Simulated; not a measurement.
## Electronic structure of Al in real space

The calculation's input:

```
crystal:
  lattice:
    - [2.7234727524, 0.0, 0.0]
    - [0.0, 2.7234727524, 0.0]
    - [0.0, 0.0, 2.7234727524]
  atoms:
    - { symbol: Al, position: [0.0, 0.0, 0.0] }
basis:
  ecutwfc: 420
kpoints:
  mp_grid: { grid: [20, 20, 20] }
hamiltonian:
  xc: pbe
scf:
  occupations: { method: gaussian, width: 0.1 }
output:
  forces: true
  stress: true
  eigenvalues: true
  write_density: true
  write_potential: true
  elf: true
  volumetric_format: npy
relax:
  adjacent_minimum: "off"
  f_tol: 0.01
  max_steps: 80
  cell: { stress_tol: 0.05 }
```

Launched as:

```sh
dft run input.yaml --threads 1 --pin off --max-ram 2560MiB --backend cpu --events-out ev --progress --plain --runs-dir out
```

Below, planes, directions and counts refer to the conventional cell (a = 2.72 Å, b = 2.72 Å, c = 2.72 Å, α = 90.00°, β = 90.00°, γ = 90.00°).

The fields are those of the relaxed geometry.

Space group Pm-3m; a structure generated by program, which may or may not match a known phase; computed without spin polarisation.

These are results of an electronic-structure code, DFT PBE, scalar-relativistic, plane waves, PAW, not measurements.

In a PAW calculation such maps are meaningful between the atoms, not at the nuclei.

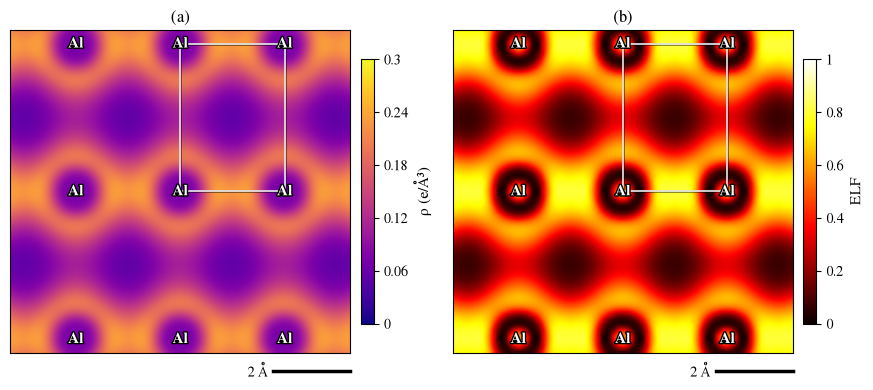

Figure 1. (a) valence pseudo-density; (b) ELF on the (101) plane of the conventional cell.

Q: Interpret the plot.

A: Atoms in the plane: Al.
Al–Al (2.72 Å): ρ is about 0.22 e/Å³ halfway; the ELF peaks at about 0.80 between the atoms.
Between the atoms the lowest density in this plane is 0.05 e/Å³.

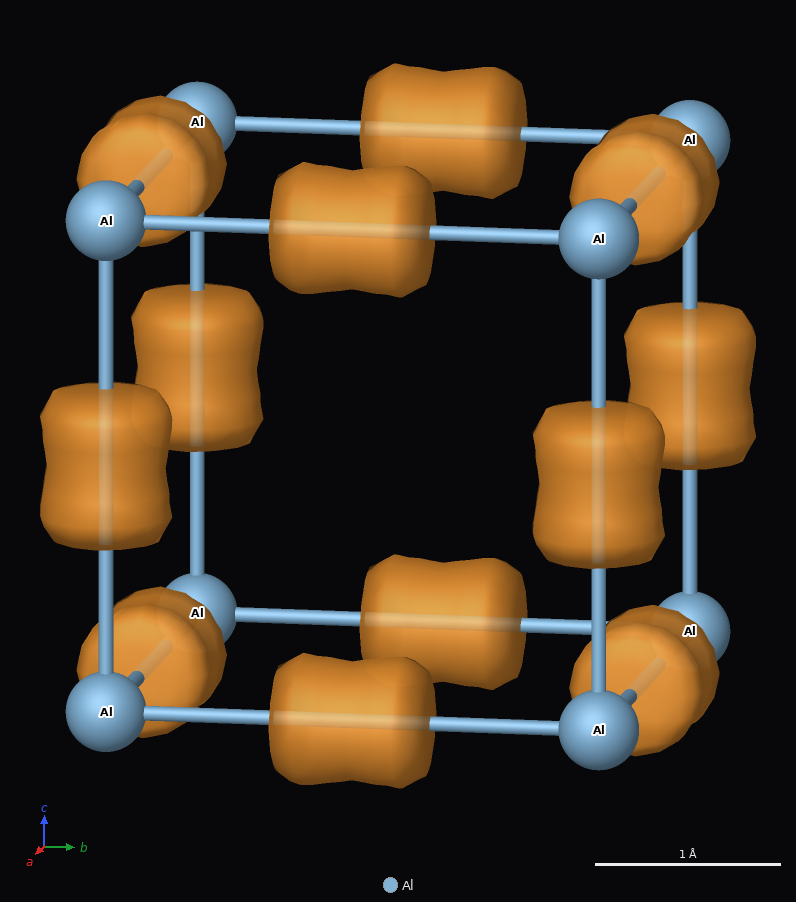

Figure 2. Isosurface of the electron localisation function at 0.75 (orange), seen slightly off an axis. Only the valence region is drawn (cores and ρ < 0.01 e/Å³ removed). Sticks mark near contacts.

Q: Describe the localisation domains.

A: The ELF exceeds this value in three regions between bonded Al–Al atoms, counted in one cell of 1 atoms. Any copies at cell faces, edges or corners count once.

Q: Does the calculation give a band gap?

A: It has no gap at the Fermi level at this level of theory.

Timing: the PBE cell relaxation behind this took 9.5 s of wall time on one thread of Arm Neoverse V1, with a peak memory of 0.31 GiB. The host was shared with other jobs. The program was a development build.
